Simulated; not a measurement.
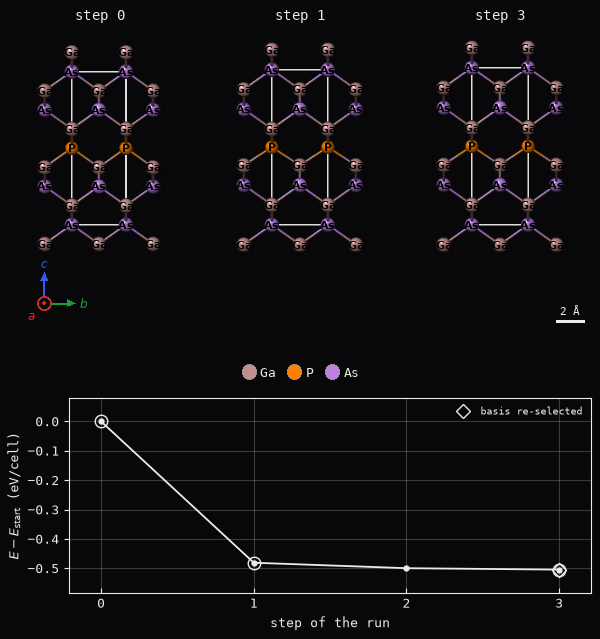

Frames of a relaxation of crystalline Ga₄As₃P (a generated structure, set up in P-4m2) (coarse preliminary run), marked on the history of the run. The picture is a ball-and-stick view of the cell of the calculation, seen along the a axis.

Method: DFT PBE, scalar-relativistic, plane waves, PAW. Settings: plane-wave cutoff 420 eV; k-point mesh 4 × 4 × 2; occupations gaussian; smearing width 0.1 eV; no spin polarisation; cell and atoms relaxed; force threshold 0.04 eV/Å; at most 70 steps.

Q: Describe the path.

A: The largest moves relative to the cell, 0.072 Å, are those of Ga atoms. Largest moves by element: Ga 0.072 Å, As 0.047 Å. P stays in place. Cell: a = b 3.885 → 4.036 Å (+3.9 %), c 10.988 → 11.258 Å (+2.5 %). Volume +10.6 %. Near-neighbour distances that change, for instance: As–Ga 2.379 → 2.474 Å, Ga–P 2.379 → 2.420 Å. Among the angles between lasting bonds that change: P–Ga–P 109.5° → 113.0°, Ga–P–Ga 109.5° → 113.0°. The space group stays P-4m2 (No. 115). After 2 accepted moves (3 points after the start) the energy has fallen by 0.504 eV per cell of the calculation. The largest force component goes from 0.83 to 0.04 eV/Å. Pressure: 8.62 GPa at the start and 0.14 GPa at the end. At 1 point the geometry stayed and the basis and grid were re-selected for the new cell (energy shift of 4.8 meV per cell of the calculation at most each time). Energy changes below include the shifts from bases selected anew. From step 0 to 1: Ga atoms move most (0.08 Å), volume +8.3 %, energy −0.481 eV per cell of the calculation. From step 1 to 3: volume +2.1 %, energy −23.5 meV per cell of the calculation.

Timing: the PBE cell relaxation behind this (8 atoms in its input) took 14 s (wall time) on one thread of AMD EPYC 9R45 (Zen 5), with a peak memory of 0.52 GiB. The command was `dft run input.yaml --threads 1 --pin off --max-ram 2560MiB --backend cpu --events-out ev --progress --plain --runs-dir out`. The host was shared with other jobs. The program was a development build.
